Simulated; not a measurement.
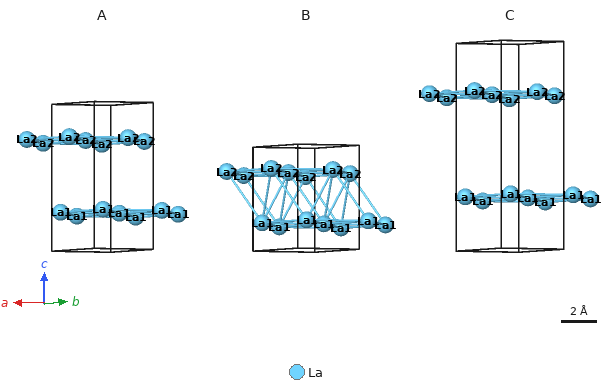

3 geometries from one relaxation of crystalline La (a generated structure, set up in P6_3/mmc), in shuffled order. Style: ball-and-stick. Shown: the cell of the calculation, from a free direction.

Computed with DFT, PAW plane waves, PBE. (plane-wave cutoff 420 eV; k-point mesh 6 × 6 × 2; occupations fermi dirac; smearing width 0.1 eV; no spin polarisation; cell and atoms relaxed; at most 40 steps)

Q: Order the frames from highest to lowest energy.

A: C, A, B. They are steps 0, 6, 13, at +1188 meV per atom, +512 meV per atom relative to the last. The atoms keep their places relative to the cell (all moves are under 0.005 Å). The drawn cell changes as follows: a = b 3.791 → 3.735 Å (−1.5 %), c 12.216 → 6.112 Å (−50.0 %); the volume changes by −51.4 %. Among the contacts that change: La1–La2 6.488 → 3.740 Å, La1–La1 3.791 → 3.735 Å. New near contacts form: La1–La2 (6.49 → 3.74 Å). The space group stays P6_3/mmc (No. 194). Over 12 accepted moves (13 points after the start) the energy falls by 1188 meV per atom. All forces vanish by symmetry, so only the cell relaxes. The pressure goes from −2.25 to −0.01 GPa. The SCF was repeated once at an unchanged geometry on a basis and grid sized afresh for the cell, which shifted the energy by 0.3 meV per atom at most. The run took 56 s on 1 thread of Arm Neoverse V1, with other jobs on the host, peak memory 0.4 GiB.
